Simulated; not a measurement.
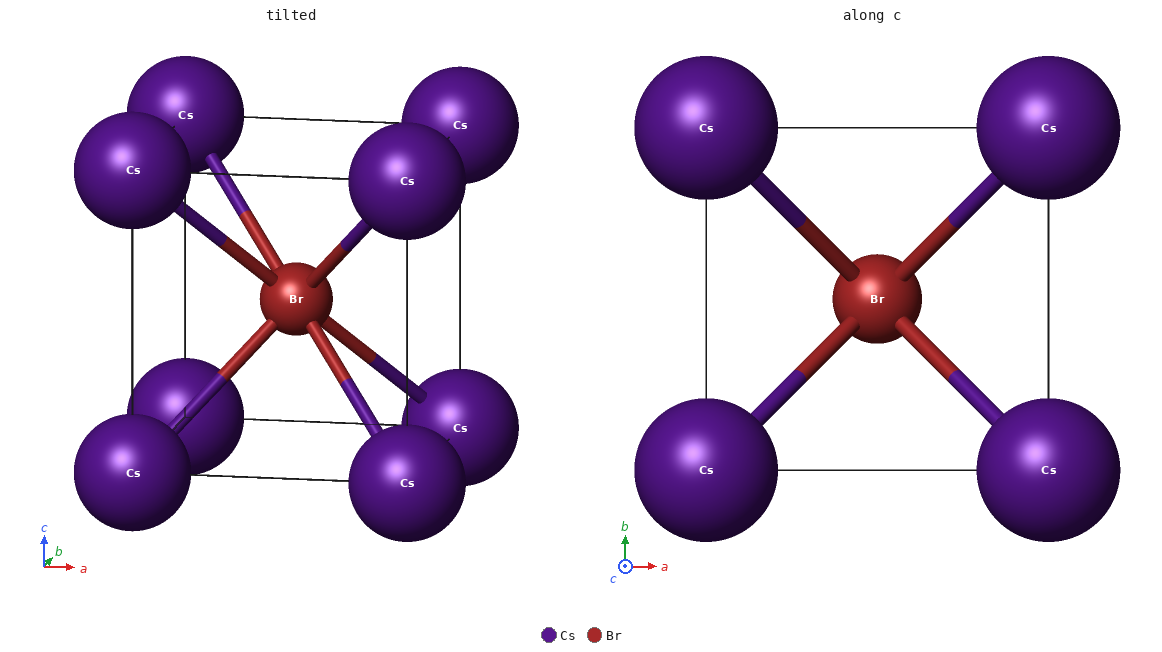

Ball-and-stick model, viewed slightly off an axis and along the c axis. The wireframe shows the conventional unit cell.

CsBr, space group P4/mmm (No. 123), a = 4.070 Å, b = 4.070 Å, c = 4.488 Å, α = 90.00°, β = 90.00°, γ = 90.00°. Starting structure: a structure type filled with these elements by a generator (whether the compound takes this form wasn't checked). The cell was then strained or its atoms displaced on purpose. The program was used for an electronic-structure calculation on it.

This one geometry was computed with an electronic-structure code (DFT, plane waves, PAW) at three levels of theory: r2SCAN, PBE and HSE06. It was relaxed with r2SCAN and then strained.

How does the band gap change with the level of theory?

PBE: a gap of 4.34 eV, direct; r2SCAN: a gap of 4.92 eV, direct; HSE06: a gap of 5.48 eV, direct.

Collect the results in a table.

| level | cutoff (eV) | k-mesh of the run's cell | gap (eV) | pressure (GPa) |
| --- | --- | --- | --- | --- |
| r2SCAN | 500 | 6×6×6 | 4.92 | 1.6 |
| PBE | 420 | 6×6×6 | 4.34 | 2.2 |
| HSE06 | 420 | 4×4×4 | 5.48 | 1.8 |

Gaps are taken on the k-mesh or band path of each run.

Wall times with 2 atoms in the input: PBE single point, 0.48 s; r2SCAN single point, 1.1 s; HSE06 single point, 9.2 s. They ran on 4 threads of Intel Xeon 6975P-C (Granite Rapids). This isn't a like-for-like benchmark. The hosts were shared, and the program was a development build.
